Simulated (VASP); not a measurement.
The VASP input:

POSCAR:
```
BaFeO3
1.0
    5.7394610000      0.0000000000      0.0000000000
   -2.8697300000      4.9705190000      0.0000000000
    0.0000000000      0.0000000000      4.8220700000
Ba Fe O
2 2 6
Direct
    0.6666670000      0.3333330000      0.7500000000
    0.3333330000      0.6666670000      0.2500000000
    0.0000000000      0.0000000000      0.0000000000
    0.0000000000      0.0000000000      0.5000000000
    0.8523050000      0.1476950000      0.2500000000
    0.1476950000      0.8523050000      0.7500000000
    0.8523050000      0.7046110000      0.2500000000
    0.1476950000      0.2953890000      0.7500000000
    0.2953890000      0.1476950000      0.2500000000
    0.7046110000      0.8523050000      0.7500000000
```

INCAR.step1:
```
SYSTEM = BaFeO3
  PREC = Accurate
  ENCUT = 520
  EDIFF = 1E-6
  ISMEAR = 0
  SIGMA = 0.1
  LREAL = .FALSE.
  LASPH = .TRUE.
  NELM = 100
  ALGO = Normal
  ISIF = 2
  LWAVE = .FALSE.
  LCHARG = .TRUE.
  ISPIN = 2
  MAGMOM = 0.01 0.01 1.69 1.69 0.07 0.07 0.07 0.07 0.07 0.07
  LORBIT = 11
  LMAXMIX = 4
  LDAU = .TRUE.
  LDAUTYPE = 2
  LDAUL = -1 2 -1
  LDAUU = 0 4 0
  LDAUJ = 0 0 0
  LDAUPRINT = 1
  GGA = PE
  NBANDS = 51
  KPAR = 4
```

KPOINTS.step1:
```
regular mesh
0
G
  6 6 6
  0 0 0
```

INCAR.step2:
```
SYSTEM = BaFeO3
  PREC = Accurate
  ENCUT = 520
  EDIFF = 1E-6
  ISMEAR = 0
  SIGMA = 0.05
  LREAL = .FALSE.
  LASPH = .TRUE.
  NELM = 100
  ALGO = Normal
  ISIF = 2
  LWAVE = .FALSE.
  LCHARG = .FALSE.
  ISPIN = 2
  MAGMOM = 0.01 0.01 1.69 1.69 0.07 0.07 0.07 0.07 0.07 0.07
  LORBIT = 11
  LMAXMIX = 4
  LDAU = .TRUE.
  LDAUTYPE = 2
  LDAUL = -1 2 -1
  LDAUU = 0 4 0
  LDAUJ = 0 0 0
  LDAUPRINT = 1
  GGA = PE
  NBANDS = 51
  KPAR = 4
  ICHARG = 11
```

KPOINTS.step2:
```
path GMKGALHA,LM,KH
15
line-mode
reciprocal
 0.0000000000  0.0000000000  0.0000000000  G
 0.5000000000  0.0000000000  0.0000000000  M

 0.5000000000  0.0000000000  0.0000000000  M
 0.3333333333  0.3333333333  0.0000000000  K

 0.3333333333  0.3333333333  0.0000000000  K
 0.0000000000  0.0000000000  0.0000000000  G

 0.0000000000  0.0000000000  0.0000000000  G
 0.0000000000  0.0000000000  0.5000000000  A

 0.0000000000  0.0000000000  0.5000000000  A
 0.5000000000  0.0000000000  0.5000000000  L

 0.5000000000  0.0000000000  0.5000000000  L
 0.3333333333  0.3333333333  0.5000000000  H

 0.3333333333  0.3333333333  0.5000000000  H
 0.0000000000  0.0000000000  0.5000000000  A

 0.5000000000  0.0000000000  0.5000000000  L
 0.5000000000  0.0000000000  0.0000000000  M

 0.3333333333  0.3333333333  0.0000000000  K
 0.3333333333  0.3333333333  0.5000000000  H
```

System: BaFeO₃, space group P6_3/mmc, 10 atoms in the cell.

Level of theory: PBE, Fe d U = 4.0 eV, VASP PAW PBE potentials, release 64 (Ba_sv, Fe, O), collinear spin, ferromagnetic start, no spin-orbit coupling, 6×6×6 k mesh, 520 eV cutoff, Gaussian smearing of 0.1 eV; code VASP 6.6.1.

Predict the main features of the band structure and density of states. The path is Γ–M–K–Γ–A–L–H–A|L–M|K–H.

The material is gapped. The gap along this path is 1.42 eV, with both edges at Γ but in opposite spins; within one spin the smallest direct gap is 1.90 eV, at Γ. The top filled level has spin down and the bottom empty one spin up. The two spin channels differ: the cell has a net moment of 4.0 μB, with spin up in the majority.

The magnetic state is the one that this start led to; another may lie lower. The cell was built by a generator and needn't be a form met in nature.

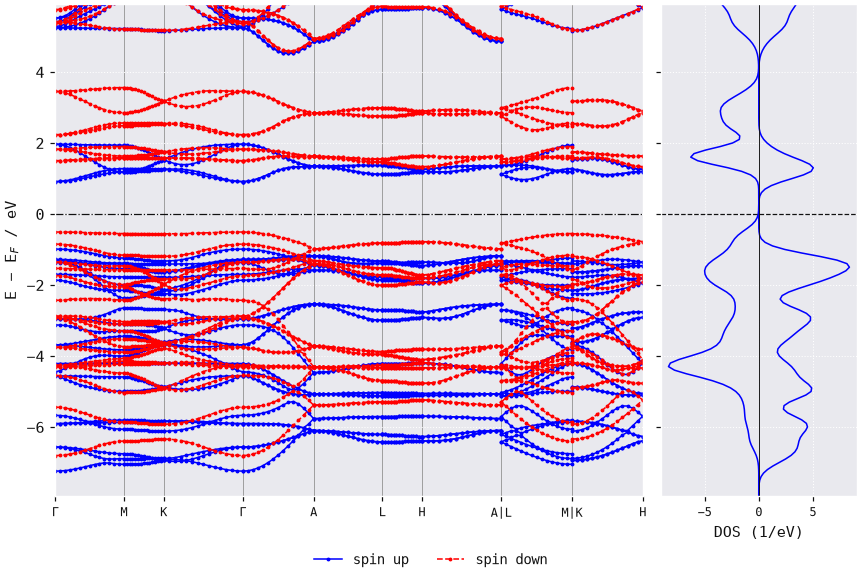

Band structure and density of states. Energies are counted from the Fermi level. Spin-down states are drawn negative. The DOS curve is built from the levels of the k mesh with Gaussians 0.55 eV wide, which also blur the band edges; ripples of that width can come from the mesh.

Timing: the PBE+U band structure behind this (10 atoms in its input) needed 3.5 min of wall time on 4 MPI ranks of Intel Xeon 6975P-C (Granite Rapids). Command: `mpirun -np 4 vasp_std > vasp.out`. The host was shared with other jobs, which can slow a run.
